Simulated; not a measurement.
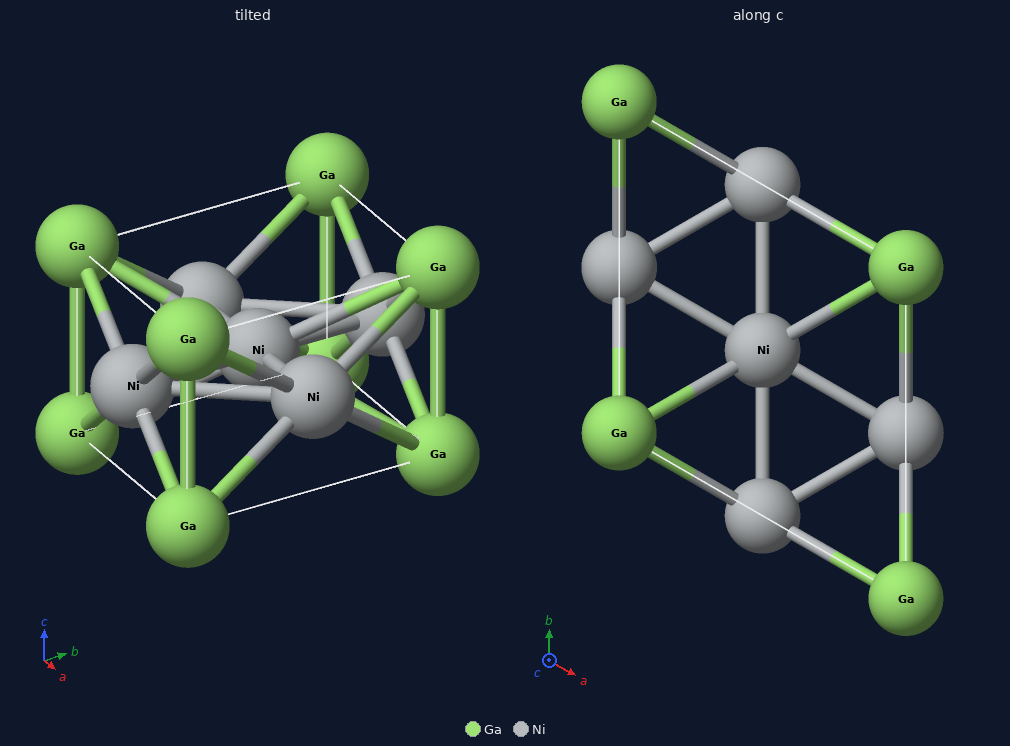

We look at a ball-and-stick model of the crystal slightly off an axis and along the c axis. Lines trace the edges of the conventional unit cell. Cell: a = 4.74 Å, b = 4.74 Å, c = 2.49 Å, α = 90.00°, β = 90.00°, γ = 120.00°.

It goes back to a random cell made by a generator, so it need not be a real form of the compound. Earlier steps of the study may have refined or changed the cell and positions. An electronic-structure calculation with the program was run on it.

Question: Characterise what is shown.

Answer: The formula is GaNi₃. It is primitive hexagonal, space group P6/mmm (No. 191). One cell contains 1 Ga, 3 Ni, 4 atoms in all. Around each Ga lie twelve Ni and two Ga (about 2.7 Å to Ni, 2.5 Å to Ga). Ni bonds to six Ni and four Ga (about 2.4 to 2.5 Å to Ni, 2.7 Å to Ga). The bonds build a three-dimensional framework.

The numbers come from DFT PBE, scalar-relativistic, plane waves, PAW, using E_cut = 420 eV, a 12×12×18 grid in reciprocal space, Gaussian smearing of 0.1 eV, no spin polarisation (a spin-restricted run, not always the ground state).

Question: Is the electronic structure metallic or gapped?

Answer: No gap: in this calculation bands cross the Fermi level.

Question: What are the atomic charges by Bader's partition?

Answer: Ga +0.34 e; Ni -0.11 e.

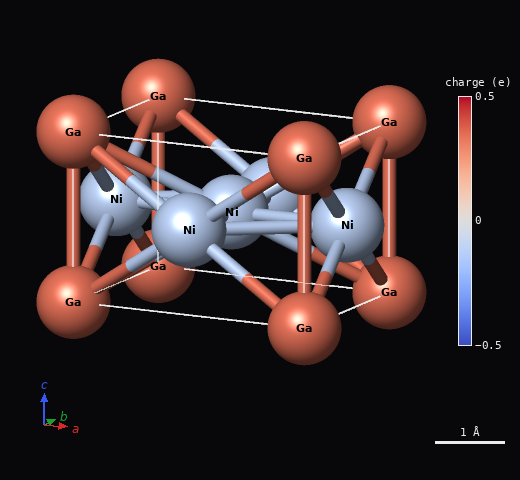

The atoms coloured by those charges. The run's cell of 4 atoms is drawn.

Question: Can this geometry be taken as optimised?

Answer: Yes. All forces vanish to within 0.01 eV/Å. The pressure is 0.0 GPa, close to zero.

The PBE single point behind this (4 atoms in its input) needed 15 s of wall time on 4 threads of Intel Xeon Platinum 8488C (Sapphire Rapids), with a peak memory of 0.77 GiB. Command: `dft run input.yaml --threads 4 --pin off --max-ram 8192MiB --backend cpu --events-out ev --progress --plain --runs-dir out`. The host was shared with other jobs. The program was a development build.
